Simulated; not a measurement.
# Energy of YCl3 along an even scaling of the cell

System: YCl3 (Fm-3m, 4 atoms in the cell).
Method: DFT PBE, scalar-relativistic, plane waves, PAW, no spin polarisation.

The 9 runs differ only in the geometry, by an even scaling of the cell at fixed fractional positions. The structure was built on a prototype by a generator; it need not be a known phase.

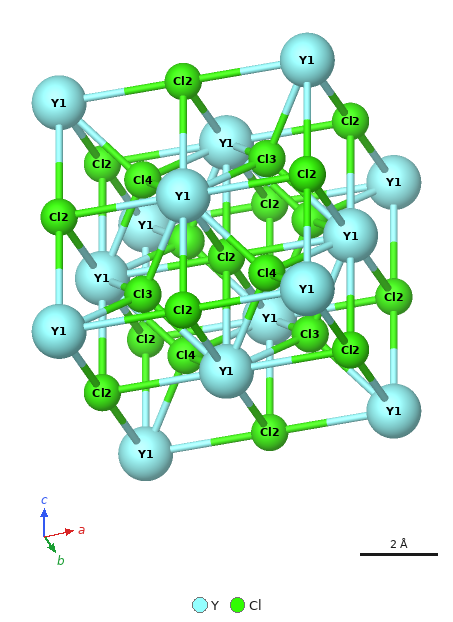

Figure 1. The structure of run 5 (ball-and-stick view of the cell 4 times as large as that of the calculation, set on its symmetry axes, seen at an oblique angle; atoms are numbered from 1 in the order of the input). An atom can appear more than once, as a periodic image.

**Input of run 5**
```yaml
crystal:
  lattice:
    - [0.0, 3.4155015996, 3.4155015996]
    - [3.4155015996, 0.0, 3.4155015996]
    - [3.4155015996, 3.4155015996, 0.0]
  atoms:
    - { symbol: "Y", position: [0.0, 0.0, 0.0] }
    - { symbol: Cl, position: [0.5, 0.5, 0.5] }
    - { symbol: Cl, position: [0.25, 0.25, 0.25] }
    - { symbol: Cl, position: [0.75, 0.75, 0.75] }
basis:
  ecutwfc: 420
  ecutrho_ratio: 4
kpoints:
  mp_grid: { grid: [10, 10, 10] }
hamiltonian:
  xc: pbe
scf:
  occupations: { method: gaussian, width: 0.05 }
output:
  forces: true
  stress: true
  eigenvalues: true
```

Command:
```bash
dft run input.yaml --threads 2 --pin off --max-ram 2662MiB --backend cpu --events-out ev --progress --plain --runs-dir out
```

Lattice vectors (Å) and fractional positions of run 5:
```
   0.000000    3.415502    3.415502
   3.415502    0.000000    3.415502
   3.415502    3.415502    0.000000
Y   0.000000  0.000000  0.000000
Cl  0.500000  0.500000  0.500000
Cl  0.250000  0.250000  0.250000
Cl  0.750000  0.750000  0.750000
```

Run 4 differs from it as follows:
```diff
-    - [0.0, 3.4155015996, 3.4155015996]
-    - [3.4155015996, 0.0, 3.4155015996]
-    - [3.4155015996, 3.4155015996, 0.0]
+    - [0.0, 3.41185002, 3.41185002]
+    - [3.41185002, 0.0, 3.41185002]
+    - [3.41185002, 3.41185002, 0.0]
```

**Results, with one run withheld**

```csv
run,volume per atom (Å³),"free energy per atom, from the lowest run given (meV)",pressure (GPa),gap on the mesh (eV)
1,15.831,380.30,31.51,1.75
2,17.731,117.41,14.33,2.02
3,19.611,14.00,4.14,2.15
4,19.858,?,?,?
5,19.922,7.20,2.88,2.16
6,20.337,1.74,1.36,2.16
7,20.752,0.00,0.00,2.17
8,20.787,0.01,−0.11,2.17
9,21.167,1.61,−1.22,2.17
```

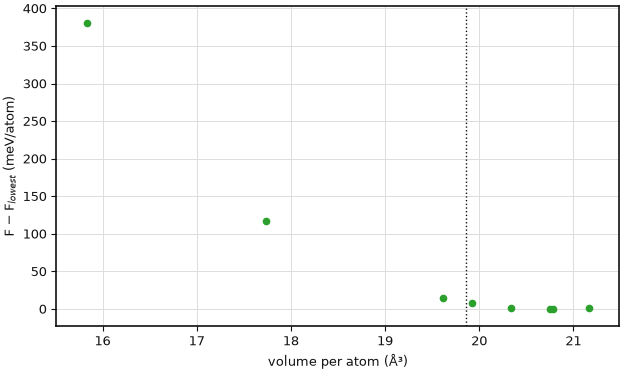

Figure 2. Free energy per atom of the runs given; the dotted line marks run 4.

Estimate the energy of run 4 from the others.

A cubic polynomial in V^(−2/3) (the Birch–Murnaghan form), fitted to the 8 runs given, misses them by at most 0.01 meV per atom. With x = V^(−2/3) − 0.13861 Å⁻², it reads F = 20.756 + 6736.1 x + 5.5008e+05 x² + 6.024e+05 x³ (meV per atom). At run 4 it gives 8.41 meV per atom, and the run itself gives 8.40. The slope of the fit gives a pressure −dF/dV of 3.14 GPa there, and the run prints 3.13 GPa. The fit has its minimum at 20.751 Å³ per atom, where V d²F/dV² gives 64.9 GPa: the bulk modulus at this level, since symmetry fixes the shape and the positions. The gap on the mesh lies between 1.75 eV (run 1) and 2.17 eV (run 8); run 4 has 2.15 eV. These are gaps of this functional on this mesh, which can miss the band edges; they aren't the measured gap.

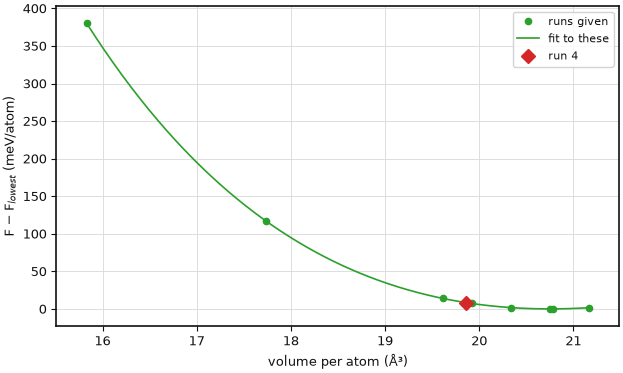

Figure 3. The fit and the withheld run.

**Output, shortened to warnings, some set-up lines, iterations and results (run 4)**
```
Basis set: ecut = 420 eV, 1471 PW (Γ), exchange–correlation on 72×72×72 points (8 copies of the dense FFT grid, shifted against one another)
Symmetry: 48 space group operations
k-points: 47 of 1000
Initial density: superposition of atomic densities (neutral atoms: chi_scale 0, normalization atom), corrected by the library's trained network
[...]
SCF iter   1: F=—  HF=-7093.912259 eV  |F-HF|=—  |Δ(HF+E_count)|=         —  Δρ=2.57e-3  dr2=8.12e-3  ethr=1.77e-3  ⟨swp⟩=6.6  Hψ=4061  notcnv=0
SCF iter   2: F=—  HF=-7093.910394 eV  |F-HF|=—  |Δ(HF+E_count)|=   1.86e-3  Δρ=8.05e-4  dr2=2.30e-4  ethr=2.54e-5  ⟨swp⟩=2.1  Hψ=1913  notcnv=0
SCF iter   3: F=—  HF=-7093.910742 eV  |F-HF|=—  |Δ(HF+E_count)|=   3.48e-4  Δρ=4.02e-4  dr2=5.26e-5  ethr=7.20e-7  ⟨swp⟩=2.4  Hψ=1646  notcnv=0
SCF iter   4: F=—  HF=-7093.910890 eV  |F-HF|=—  |Δ(HF+E_count)|=   1.48e-4  Δρ=3.31e-5  dr2=3.93e-7  ethr=1.64e-7  ⟨swp⟩=2.0  Hψ=1504  notcnv=0
SCF iter   5: F=-7093.910891 eV  HF=-7093.910891 eV  |F-HF|=2.52e-8  |Δ(HF+E_count)|=   1.07e-6  Δρ=5.56e-6  dr2=1.01e-8  ethr=1.23e-9  ⟨swp⟩=2.0  Hψ=1692  notcnv=0
SCF iter   6: F=-7093.910891 eV  HF=-7093.910891 eV  |F-HF|=1.21e-10  |Δ(HF+E_count)|=   2.80e-8  Δρ=6.30e-7  dr2=2.99e-10  ethr=3.17e-11  ⟨swp⟩=2.0  Hψ=2820  notcnv=0
SCF 1 converged in 6 iterations: F = -7093.910891 eV  dr2 = 2.99e-10
SCF converged after 6 iterations
Free energy (F): -7093.910891 eV
Harris-Foulkes:  -7093.910891 eV  (|F-HF|=1.21e-10)
Internal energy: -7093.910891 eV  (E = F + TS)
E sigma→0 (E₀):  -7093.910891 eV
Fermi energy:    8.973870 eV
--- Per-component energies (eV) ---
  E_band       = -101.584066
  E_kinetic    = 788.987196
  E_local      = -996.943842  (includes V_loc(G=0)·N_el)
  E_nonlocal   = 134.716442
  E_hartree    = 291.249327
  E_xc         = -496.831893
  E_vxc        = -568.124558  (∫ρ·V_xc dr)
  E_paw        = -4802.413712  (= ΣΔE_a)
  E_vpaw       = -42.718404  (= ΣTr[D̂ρ^β])
  E_aug_tail   = 0.000275  (compensation charges beyond the density's cutoff)
  E_ewald      = -2012.674684
  E_smearing   = -0.000000  (= −TS)
  E_closure    = 0.000000  (closes the sum)
  Σ components = -7093.910891   (vs F -7093.910891, Δ=0.00e0)
--- Forces (eV/Å), atoms counted from 1 ---
  atom   1  Y     -0.00000000     0.00000000     0.00000000
  atom   2  Cl     0.00000000    -0.00000000     0.00000000
  atom   3  Cl    -0.00000000    -0.00000000     0.00000000
  atom   4  Cl     0.00000000    -0.00000000     0.00000000
  max |Σ_I F_I| component: 1.85e-17 eV/Å
--- Stress (GPa, compression-positive) ---
        3.131454       0.000000      -0.000000
        0.000000       3.131454       0.000000
        0.000000       0.000000       3.131454
  P = ⅓ Tr σ = 3.1315 GPa (31.315 kbar)
```

Time and hardware: 9 timed runs behind this (PBE single point; inputs of 4 atoms) took 1.6 to 2.3 s of wall time each (median 2.2 s), on 2 threads of Arm Neoverse V1. The hosts were shared, so the times are rough. The program was a development build.
